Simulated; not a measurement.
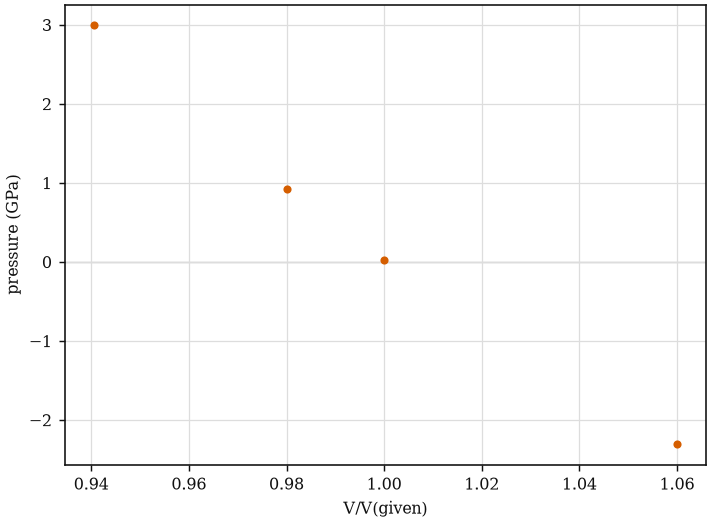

The picture above shows the pressure against V/V(given) for P, space group Fd-3m (No. 227).

Starting cell:
```yaml
crystal:
  lattice:
    - [0.00000, 2.74015, 2.74015]
    - [2.74015, 0.00000, 2.74015]
    - [2.74015, 2.74015, 0.00000]
  atoms:
    - { symbol: P, position: [0.00000, 0.00000, 0.00000] }
    - { symbol: P, position: [0.25000, 0.25000, 0.25000] }
```

Method: periodic Kohn-Sham DFT of a crystal at fixed atoms, scaled to the stated factor times the given cell; pressure positive in compression. Level: PBE.

| setting | value |
| --- | --- |
| method | frozen-core PAW |
| relativity | scalar |
| k mesh | 11×11×11 |
| occupations | Fermi–Dirac |
| smearing width | 0.08 eV |
| wave cutoff | 420 eV |
| PAW set | soft_2 |

V(given) is 20.57 Å³/atom.

The point at V/V(given) 1.020 is left out of the plot. What does the calculation give there?

```csv
V/V(given),pressure (GPa)
1.020,-0.803
```

Run times: 5 timed runs behind this (inputs of 2 atoms) took 2 to 20 s of wall time each (median 2.1 s), on one thread (processor not recorded). The program was a development build.
